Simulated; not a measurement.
## C: 5 runs along one coordinate

System: C (Fd-3m, 2 atoms in the cell).
Method: DFT, BLYP, plane waves (420 eV) with PAW, scalar-relativistic, no spin polarisation.

The 5 runs differ only in the geometry, by an even scaling of the cell at fixed fractional positions.

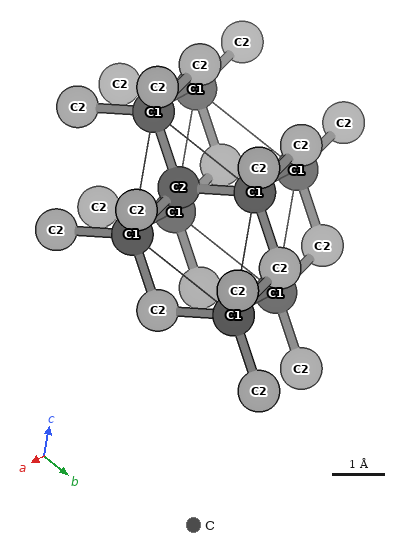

Figure 1. The structure of run 3 (ball-and-stick view of the cell of the calculation, seen slightly off an axis; neighbours outside the cell are drawn fainter; atoms are numbered from 1 in the order of the input).

## Input of run 3
```yaml
crystal:
  lattice:
    - [-1.2718966696, 1.2718972685, 1.7986855546]
    - [1.2718972685, -1.2718966696, 1.7986855546]
    - [1.2718981641, 1.2718981641, -1.7986844577]
  atoms:
    - { symbol: C, position: [1.117e-07, 0.9999998883, 0.0] }
    - { symbol: C, position: [0.7499998883, 0.2500001117, 0.5] }
hamiltonian:
  xc: blyp
  pseudopotentials:
    kind: paw
    paw:
      C: "pseudopotentials/C.paw"
basis:
  ecutwfc: 420
  fft_grid_basis: typed
kpoints:
  mp_grid: { grid: [17, 17, 19], shift: [0, 0, 0] }
magnetization:
  spin_polarized: false
scf:
  occupations: { method: fermi_dirac, width: 0.1 }
  lower_state_search: "off"
output:
  stress: true
```

Lattice vectors (Å) and fractional positions of run 3:
```
  -1.271897    1.271897    1.798686
   1.271897   -1.271897    1.798686
   1.271898    1.271898   -1.798684
C   0.000000  1.000000 -0.000000
C   0.750000  0.250000  0.500000
```

Run 4 differs from it as follows:
```diff
-    - [-1.2718966696, 1.2718972685, 1.7986855546]
-    - [1.2718972685, -1.2718966696, 1.7986855546]
-    - [1.2718981641, 1.2718981641, -1.7986844577]
+    - [-1.304947627, 1.3049482415, 1.8454254204]
+    - [1.3049482415, -1.304947627, 1.8454254204]
+    - [1.3049491604, 1.3049491604, -1.845424295]
```

## Results, with one run withheld

```csv
run,volume per atom (Å³),"free energy per atom, from the lowest run given (meV)",pressure (GPa)
1,5.354,53.92,39.62
2,5.587,12.62,17.92
3,5.820,0.00,0.01
4,6.285,?,?
5,6.518,88.53,−37.09
```

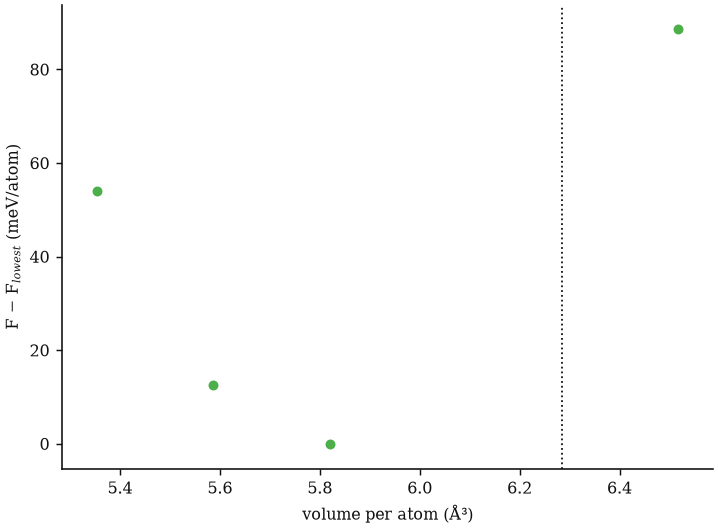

Figure 2. Free energy per atom of the runs given; the dotted line marks run 4.

Fit the runs given and predict run 4.

A quadratic polynomial in V^(−2/3) (the Birch–Murnaghan form), fitted to the 4 runs given, misses them by at most 0.11 meV per atom. With x = V^(−2/3) − 0.31000 Å⁻², it reads F = 0.20487 + 297.85 x + 1.7384e+05 x² (meV per atom). At run 4 it gives 41.93 meV per atom, and the run itself gives 41.73. The slope of the fit gives a pressure −dF/dV of −26.92 GPa there, and the run prints −27.01 GPa. The two needn't agree exactly: the fit is approximate, and the printed stress is taken on a finite basis. The fit has its minimum at 5.818 Å³ per atom, where V d²F/dV² gives 407 GPa: the bulk modulus at this level, since symmetry fixes the shape and the positions.

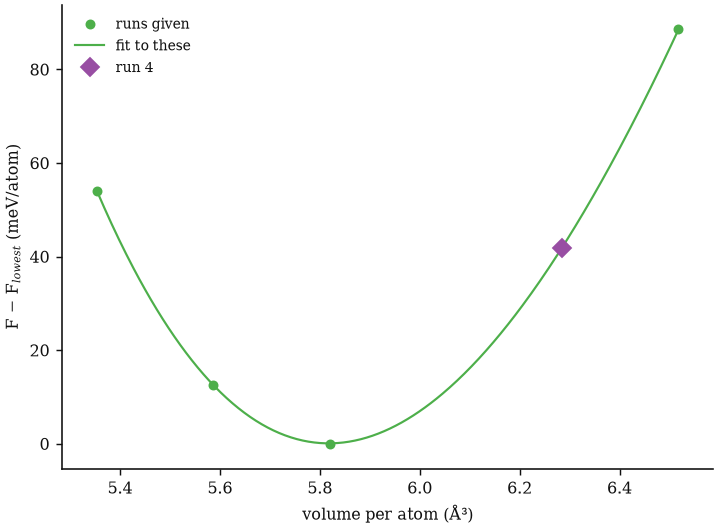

Figure 3. The fit and the withheld run.

## Output, shortened to warnings, some set-up lines, iterations and results (run 4)
```
Warning: the atoms were moved onto the symmetric positions of the space group found under crystal.symmetry.tolerance 1.0e-5 (fractional; no operation is sought that the atoms, as they stand in a round, miss by more than twice it, and no atom is moved by as much as it), and the run uses the moved positions. Before a round's move an operation carried an atom to 8.25e-7 Å from where it should land, …
Warning: 32 symmetry operations that the atoms keep within the bar at which the run's group was sought (crystal.symmetry.tolerance 1.0e-5, or twice it) were not taken beside the 16 unitary ones that the detection took (of a slab, those that keep its plane). If the more symmetric cell is meant, write the vectors of crystal.lattice to more decimals, or, with the positions in fractional coordinates, …
Warning: crystal.symmetry: narrowed to the stabiliser of the k-point mesh — unitary ops 16 → 4; excluded 12 operations that carry a point of the 17×17×19 mesh (shift [0, 0, 0]) off the mesh (the run samples exactly the mesh kpoints.mp_grid names, as under crystal.symmetry.detect: false, and its converged state has the mesh's symmetry, not the crystal's; ε∞, the Born charges and the force …
Basis set: ecut = 420 eV, 259 PW (Γ), exchange–correlation on 36×36×36 points (8 copies of the dense FFT grid, shifted against one another)
Symmetry: 4 space group operations
k-points: 1458 of 5491
Initial density: superposition of atomic densities (neutral atoms: chi_scale 0, normalization atom), corrected by the library's trained network
[...]
SCF iter   1: F=—  HF=-502.922534 eV  |F-HF|=—  |Δ(HF+E_count)|=         —  Δρ=1.84e-2  dr2=3.03e-2  ethr=1.77e-3  ⟨swp⟩=4.5  Hψ=74842  notcnv=0
SCF iter   2: F=—  HF=-502.910583 eV  |F-HF|=—  |Δ(HF+E_count)|=   1.20e-2  Δρ=7.30e-3  dr2=4.88e-3  ethr=3.79e-4  ⟨swp⟩=1.6  Hψ=24640  notcnv=0
SCF iter   3: F=—  HF=-502.908401 eV  |F-HF|=—  |Δ(HF+E_count)|=   2.18e-3  Δρ=2.28e-4  dr2=1.95e-6  ethr=6.10e-5  ⟨swp⟩=2.4  Hψ=17005  notcnv=0
SCF iter   4: F=—  HF=-502.908404 eV  |F-HF|=—  |Δ(HF+E_count)|=   3.51e-6  Δρ=4.05e-5  dr2=7.63e-8  ethr=2.44e-8  ⟨swp⟩=2.4  Hψ=17524  notcnv=0
SCF iter   5: F=-502.908404 eV  HF=-502.908404 eV  |F-HF|=8.42e-11  |Δ(HF+E_count)|=   9.30e-8  Δρ=2.69e-6  dr2=3.39e-10  ethr=9.54e-10  ⟨swp⟩=2.8  Hψ=17598  notcnv=0
SCF iter   6: F=-502.908404 eV  HF=-502.908404 eV  |F-HF|=3.41e-12  |Δ(HF+E_count)|=  5.64e-11  Δρ=2.65e-7  dr2=2.21e-12  ethr=4.24e-12  ⟨swp⟩=1.0  Hψ=35092  notcnv=0
SCF 1 converged in 6 iterations: F = -502.908404 eV  dr2 = 2.21e-12
SCF converged after 6 iterations
Free energy (F): -502.908404 eV
Harris-Foulkes:  -502.908404 eV  (|F-HF|=3.41e-12)
Internal energy: -502.908404 eV  (E = F + TS)
E sigma→0 (E₀):  -502.908404 eV
Fermi energy:    13.896752 eV
--- Per-component energies (eV) ---
  E_band       = 28.739880
  E_kinetic    = 179.472460
  E_local      = -134.050209  (includes V_loc(G=0)·N_el)
  E_nonlocal   = 54.094520
  E_hartree    = 29.378114
  E_xc         = -93.766224
  E_vxc        = -115.975092  (∫ρ·V_xc dr)
  E_paw        = -201.785955  (= ΣΔE_a)
  E_vpaw       = -13.558041  (= ΣTr[D̂ρ^β])
  E_aug_tail   = 0.000017  (compensation charges beyond the density's cutoff)
  E_ewald      = -336.254436
  E_core_change = 0.003309  (= ΣΔE_core)
  E_smearing   = -0.000000  (= −TS)
  E_closure    = 0.000000  (closes the sum)
  Σ components = -502.908404   (vs F -502.908404, Δ=0.00e0)
--- Stress (GPa, compression-positive) ---
      -27.020529      -0.000237      -0.000138
       -0.000237     -27.020529      -0.000138
       -0.000138      -0.000138     -26.998020
  P = ⅓ Tr σ = -27.0130 GPa (-270.130 kbar)
```

The program warns: near-symmetries of the structure were not used; the structure was made exactly symmetric; the k-point mesh lowers the symmetry that the run can use.

Timing: 5 timed runs behind this (BLYP equation of state; inputs of 2 atoms) needed 3.5 to 3.9 s of wall time each (median 3.7 s), on 2 threads (processor not recorded). The program was a development build.
